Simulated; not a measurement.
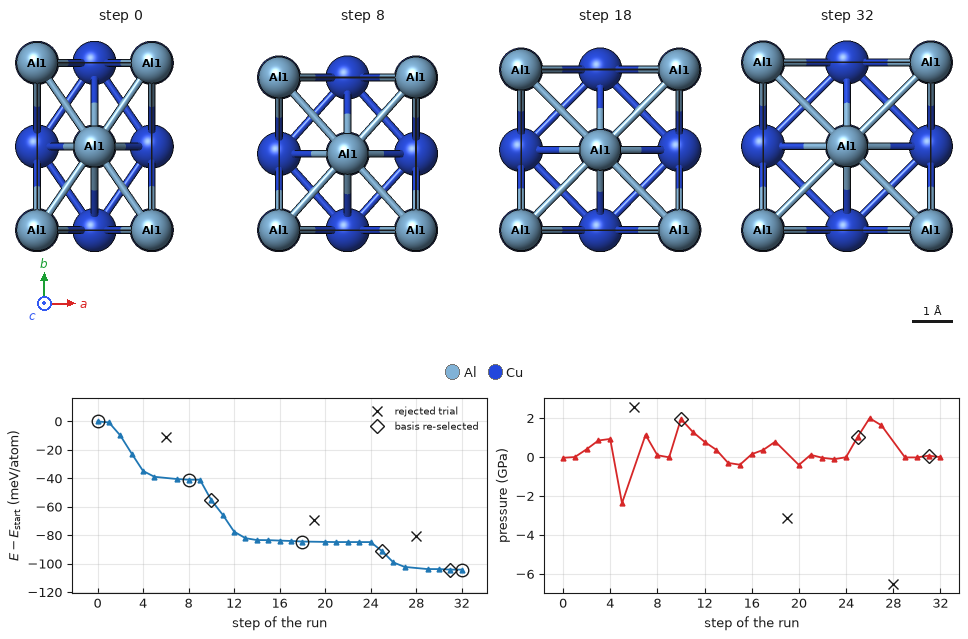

Frames of a relaxation of a crystal of AlCu4 (a generated structure, set up in Fmmm), marked on the history of the run. The picture is a ball-and-stick view of the conventional cell (4 times the calculation's cell), seen along the c axis. Lengths and directions refer to the drawn axes.

All numbers below come from DFT PBE, scalar-relativistic, plane waves, PAW. (plane-wave cutoff 420 eV; k-point mesh 16 × 16 × 16; occupations gaussian; smearing width 0.1 eV; no spin polarisation; cell and atoms relaxed; force threshold 0.01 eV/Å; at most 80 steps)

Q: What happens along the run?

A: The run was cut off at its time limit before it had confirmed the relaxation, so the last structure need not be the relaxed one. The largest moves relative to the cell, 0.016 Å, are those of Cu atoms. Al stays in place. The drawn cell changes as follows: a 2.924 → 4.279 Å (+46.3 %), b 4.269 → 4.279 Å (+0.2 %), c 20.332 → 13.632 Å (−33.0 %); the volume changes by −1.7 %. Among the contacts that change: Cu–Cu 4.036 → 2.685 Å, Al–Cu 4.082 → 2.742 Å, Cu–Cu 4.096 → 2.779 Å, Cu–Cu 2.587 → 3.026 Å. The space group (tolerance 0.01 Å) goes from Fmmm (No. 69) to I4/mmm (No. 139). Over 26 accepted moves (32 points after the start) the energy falls by 104 meV per atom. The largest force component goes from 0.0068 to 0.00063 eV/Å. Pressure: −0.03 GPa at the start and 0.00 GPa at the end. The line search rejected the trial steps at points 6, 19, 28 of the run, counted from 0. At 3 points the geometry stayed and the basis and grid were re-selected for the new cell (energy shift of 14.4 meV per atom at most each time). The run took 110 min on 1 thread of AMD EPYC (Zen 3), with other jobs on the host, peak memory 1.4 GiB. From step 0 to 8: volume −2.3 %, energy −40.9 meV per atom. From step 8 to 18: volume −0.8 %, energy −43.5 meV per atom. From step 18 to 32: volume +1.4 %, energy −19.7 meV per atom.

| step | E − E(0), meV/atom | largest force component, eV/Å | pressure, GPa | volume, Å³/atom | note |
| --- | --- | --- | --- | --- | --- |
| 0 | 0.00 | 0.0068 | -0.03 | 12.690 |  |
| 1 | -0.65 | 0.0016 | 0.00 | 12.681 |  |
| 2 | -9.83 | 0.0487 | 0.41 | 12.615 |  |
| 3 | -22.54 | 0.0488 | 0.86 | 12.546 |  |
| 4 | -34.78 | 0.0314 | 0.93 | 12.458 |  |
| 5 | -38.88 | 0.1368 | -2.37 | 12.604 |  |
| 6 | -10.91 | 0.5251 | 2.59 | 12.357 | rejected |
| 7 | -40.47 | 0.0351 | 1.15 | 12.343 |  |
| 8 | -40.92 | 0.0147 | 0.10 | 12.400 |  |
| 9 | -40.93 | 0.0013 | -0.01 | 12.417 |  |
| 10 | -55.31 | 0.0016 | 1.96 | 12.417 | same geometry, new basis |
| 11 | -65.51 | 0.0027 | 1.30 | 12.462 |  |
| 12 | -77.40 | 0.0093 | 0.79 | 12.480 |  |
| 13 | -82.03 | 0.0144 | 0.38 | 12.489 |  |
| 15 | -83.41 | 0.0532 | -0.39 | 12.543 |  |
| 16 | -83.71 | 0.0090 | 0.15 | 12.484 |  |
| 17 | -84.00 | 0.0311 | 0.38 | 12.439 |  |
| 18 | -84.39 | 0.0484 | 0.80 | 12.305 |  |
| 19 | -68.90 | 0.4452 | -3.11 | 12.564 | rejected |
| 20 | -84.64 | 0.0291 | -0.40 | 12.450 |  |
| 22 | -84.74 | 0.0025 | -0.03 | 12.421 |  |
| 23 | -84.76 | 0.0049 | -0.10 | 12.419 |  |
| 24 | -84.77 | 0.0010 | 0.00 | 12.412 |  |
| 25 | -91.06 | 0.0012 | 1.06 | 12.412 | same geometry, new basis |
| 26 | -99.06 | 0.0243 | 2.00 | 12.301 |  |
| 27 | -102.24 | 0.0511 | 1.63 | 12.328 |  |
| 29 | -103.73 | 0.0081 | -0.01 | 12.471 |  |
| 30 | -103.74 | 0.0026 | -0.02 | 12.471 |  |
| 31 | -104.11 | 0.0027 | 0.08 | 12.471 | same geometry, new basis |
| 32 | -104.12 | 0.0006 | 0.00 | 12.479 |  |
